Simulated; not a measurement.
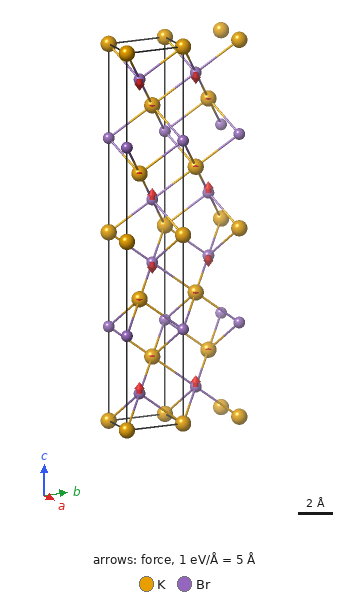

Starting geometry of crystalline KBr (a generated structure, set up in P6_3/mmc) with the computed forces as red arrows. A ball-and-stick model of the cell of the calculation, repeated 1 × 2 × 1 with one cell outlined, seen slightly off an axis.

Case: stacking ABCACB.

Theory: DFT PBEsol, scalar-relativistic, plane waves, PAW. Settings: plane-wave cutoff 420 eV; k-point mesh 6 × 6 × 1; occupations gaussian; smearing width 0.02 eV; no spin polarisation; cell and atoms relaxed; force threshold 0.01 eV/Å; at most 45 steps.

Q: What follows when this structure is relaxed?

A: It isn't relaxed: the largest force vector, on Br atoms, is 0.14 eV/Å. The atoms end up moving mostly along the starting forces (cosine between the two patterns 0.94). The largest moves relative to the cell, 0.048 Å, are those of Br atoms. By element the largest moves are Br 0.048 Å, K 0.027 Å. The volume changes by +0.4 %, with a = b 4.631 → 4.581 Å (−1.1 %), c 22.687 → 23.264 Å (+2.5 %). Some distances before and after: Br–K 3.275 → 3.308 Å, Br–K 3.275 → 3.264 Å. Among the angles between lasting bonds that change: Br–K–Br 70.5° → 73.8°, Br–K–Br 90.0° → 87.6°, K–Br–K 90.0° → 87.6°. The space group stays P6_3/mmc (No. 194). Over 3 accepted moves (4 points after the start) the energy falls by 2.8 meV per atom. The largest force component goes from 0.14 to 0.0039 eV/Å. The pressure goes from 0.10 to 0.00 GPa. At 1 point the geometry stayed and the basis and grid were re-selected for the new cell (energy shift of less than 0.05 meV per atom at most each time).

Time and hardware: the PBEsol cell relaxation behind this (12 atoms in its input) took 67 s (wall time) on one thread of Arm Neoverse V2, with a peak memory of 0.61 GiB. The command was `dft run input.yaml --threads 1 --pin off --max-ram 2560MiB --backend cpu --events-out ev --progress --plain --runs-dir out`. The host was shared with other jobs. The program was a development build.
